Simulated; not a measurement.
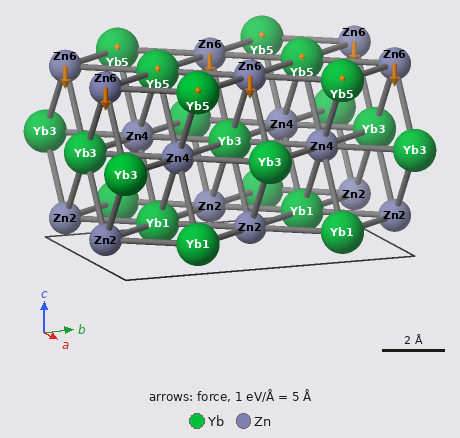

Starting geometry of a slab of composition YbZn (cut from the Pm-3m phase) with the computed forces as orange arrows. A ball-and-stick model of the 2 × 2 repeat of the cell, outlined in the plane, without the vacuum, seen slightly off an axis.

The slab is the (1 1 0) face of YbZn. 2 atoms are held fixed.

Theory: DFT PBE, scalar-relativistic, plane waves, PAW.

The input:
```yaml
crystal:
  lattice:
    - [3.5883750611, 0.0, 0.0]
    - [0.0, 5.0747286783, 0.0]
    - [0.0, 0.0, 22.0747286783]
  atoms:
    - { symbol: Yb, position: [0.0, 0.5, 0.3850556953] }
    - { symbol: Zn, position: [0.5, 0.0, 0.3850556953] }
    - { symbol: Yb, position: [0.0, 0.0, 0.5] }
    - { symbol: Zn, position: [0.5, 0.5, 0.5] }
    - { symbol: Yb, position: [0.0, 0.5, 0.6149443047] }
    - { symbol: Zn, position: [0.5, 0.0, 0.6149443047] }
basis:
  ecutwfc: 420
kpoints:
  mp_grid: { grid: [8, 6, 1] }
hamiltonian:
  xc: pbe
scf:
  occupations: { method: gaussian, width: 0.1 }
output:
  forces: true
  eigenvalues: true
  write_density: true
  write_potential: true
  elf: true
  volumetric_format: npy
relax:
  adjacent_minimum: "off"
  f_tol: 0.03
  max_steps: 70
  constraints: [{ sites: [0, 1] }]
efield:
  axis: 3
  dipole_correction: true
  ramp_width: 0.04
```

Run as
```bash
dft run input.yaml --threads 4 --pin off --max-ram 10240MiB --backend cpu --events-out ev --progress --plain --runs-dir out
```

Is this structure relaxed? If not, where do the atoms go?

It isn't relaxed: the largest force vector, on Zn6, is 0.15 eV/Å. The atoms end up moving mostly along the starting forces (cosine between the two patterns 0.88). The energy falls by 11.9 meV per cell of the calculation in 2 geometry steps. The largest force component left free by the constraints goes from 0.15 to 0.01 eV/Å. The atom that moves furthest is Zn6 (0.16 Å along the normal (−c)). Largest moves by element: Zn 0.16 Å, Yb 0.06 Å. The cell stays as it was. Among the contacts that change: Yb3–Zn6 3.108 → 3.024 Å, Zn2–Yb3 3.108 → 3.062 Å, Yb1–Yb3 3.588 → 3.549 Å, Yb3–Yb5 3.588 → 3.616 Å. Bond angles that change, for instance: Yb5–Zn6–Yb5 180.0° → 174.8°, Zn6–Yb5–Zn6 180.0° → 174.8°, Yb3–Zn6–Yb5 109.5° → 112.3°. Cost: 78 s on 4 threads of Arm Neoverse V1, with other jobs on the host, peak memory 1 GiB.

Limits of the set-up: 4f states are treated without a Hubbard U.
